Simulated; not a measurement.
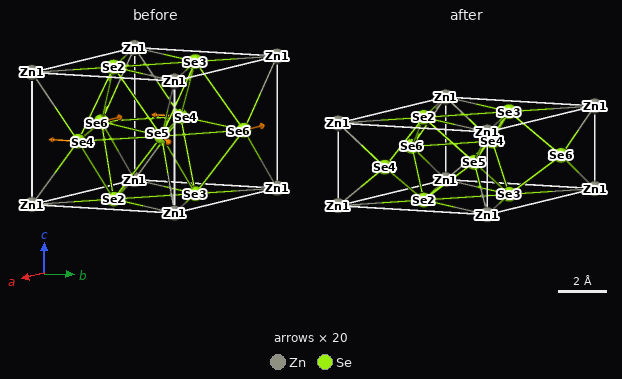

The structure of solid ZnSe5 (a generated structure, set up in P-62m) (coarse preliminary run) before (left) and after (right) a relaxation, at one scale. The orange arrows give the displacements (the part carried along by the change of the cell is left out), magnified 20 times.

A ball-and-stick model of the cell of the calculation, seen from a free direction.

Computed with DFT PBE, scalar-relativistic, plane waves, PAW. Settings: plane-wave cutoff 420 eV; k-point mesh 3 × 3 × 4; occupations gaussian; smearing width 0.1 eV; no spin polarisation; cell and atoms relaxed; force threshold 0.04 eV/Å; at most 70 steps.

Q: What changed between the two?

A: Over 12 accepted moves (14 points after the start) the energy falls by 874 meV per atom. Largest force component: 0.3 eV/Å at the start, 0.037 eV/Å at the end. Pressure: −10.01 GPa at the start and −0.03 GPa at the end. The line search rejected the trial step at point 12 of the run, counted from 0. The SCF was repeated once at an unchanged geometry on a basis and grid sized afresh for the cell, which shifted the energy by 0.4 meV per atom at most. The largest moves relative to the cell, 0.068 Å, are those of Se4, Se5 and Se6. Se6 goes along −a. Zn stays in place. Cell: a = b 6.204 → 6.495 Å (+4.7 %), c 5.736 → 3.589 Å (−37.4 %). Volume −31.4 %. Near-neighbour distances that change, for instance: Zn1–Se4 3.499 → 2.710 Å, Se2–Se4 3.555 → 2.866 Å, Se4–Se5 3.638 → 3.871 Å, Se2–Se3 3.582 → 3.750 Å. The space group stays P-62m (No. 189).

Cost: a run of the PBE cell relaxation behind this (6 atoms in its input) took 2.8 min on one thread of Arm Neoverse V1, with a peak memory of 0.46 GiB. The command was `dft run input.yaml --threads 1 --pin off --max-ram 2560MiB --backend cpu --events-out ev --progress --plain --runs-dir out`. The host was shared, so the time is rough. The program was a development build.
